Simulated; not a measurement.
System: Si, space group Im-3m (No. 229).

The given structure:
```
Si
1.0
    -1.54011    1.54011    1.54011
     1.54011   -1.54011    1.54011
     1.54011    1.54011   -1.54011
Si
1
Direct
  0.00000 0.00000 0.00000
```

Input of one of the runs behind the figure:
```
crystal:
  lattice:
    - [-1.5192947373, 1.5192947373, 1.5192947373]
    - [1.5192947373, -1.5192947373, 1.5192947373]
    - [1.5192947373, 1.5192947373, -1.5192947373]
  atoms:
    - { symbol: Si, position: [0.0, 0.0, 0.0] }
hamiltonian:
  xc: pbe
  pseudopotentials:
    kind: paw
    paw:
      Si: "pseudopotentials/Si.paw"
basis:
  ecutwfc: 420
  fft_grid_basis: typed
kpoints:
  mp_grid: { grid: [16, 16, 16], shift: [0, 0, 0] }
magnetization:
  spin_polarized: false
scf:
  occupations: { method: fermi_dirac, width: 0.1 }
  lower_state_search: "off"
output:
  stress: true
```

Launched with:
```bash
dft run input.yaml --threads 1 --pin off --max-ram 3584MiB --backend cpu --events-out ev --progress --plain --runs-dir out
```

Computed with an electronic-structure code: plane-wave DFT, scalar-relativistic PAW made under PBE with cores redone for the functional, no dispersion; the given relaxed cell is scaled uniformly, energy at zero smearing counts from the unscaled cell, pressure at the given Fermi-Dirac smearing is positive in compression. Level: PBE, no spin polarisation.

```tsv
setting	value
wave cutoff	420 eV
smearing width	0.1 eV
k mesh	16×16×16
```

V(given) is 14.61 Å³/atom.

Predict the energy change per atom and pressure against V/V(given). The V/V(given) takes the values 0.88, 0.92, 0.96, 1.00, 1.04, 1.08, 1.12.

A third-order Birch–Murnaghan fit gives V0 = 14.64 Å³/atom, B0 = 93.9 GPa and B′ = 4.2. The energy change per atom is 79.79 meV at V/V(given) 0.88 and 48.99 meV at 1.12; the lowest computed point is at V/V(given) 1.00 (0.00 meV). The pressure falls from 16.10 GPa at V/V(given) 0.88 to −8.16 GPa at 1.12, and changes sign near 1.00.

| V/V(given) | energy change per atom (meV) | pressure (GPa) |
| --- | --- | --- |
| 0.88 | 79.79 | 16.10 |
| 0.92 | 33.47 | 9.64 |
| 0.96 | 8.20 | 4.43 |
| 1.00 | 0.00 | 0.22 |
| 1.04 | 5.79 | −3.21 |
| 1.08 | 22.83 | −5.96 |
| 1.12 | 48.99 | −8.16 |

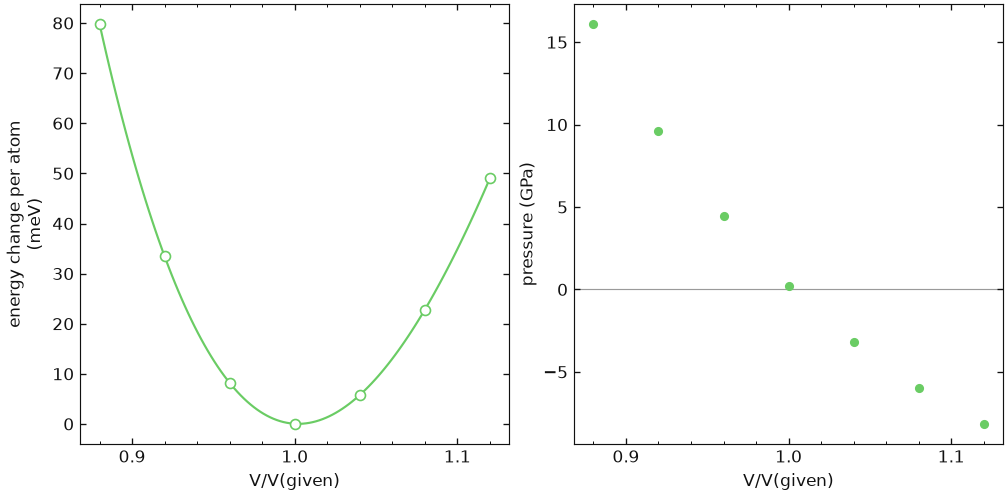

Time and hardware: 7 timed runs behind this (PBE equation of state) needed 1.1 to 2.5 s of wall time each (median 1.7 s), on one thread of Intel Xeon Platinum 8259CL (Skylake/Cascade Lake). The hosts were shared with other jobs. The program was a development build.
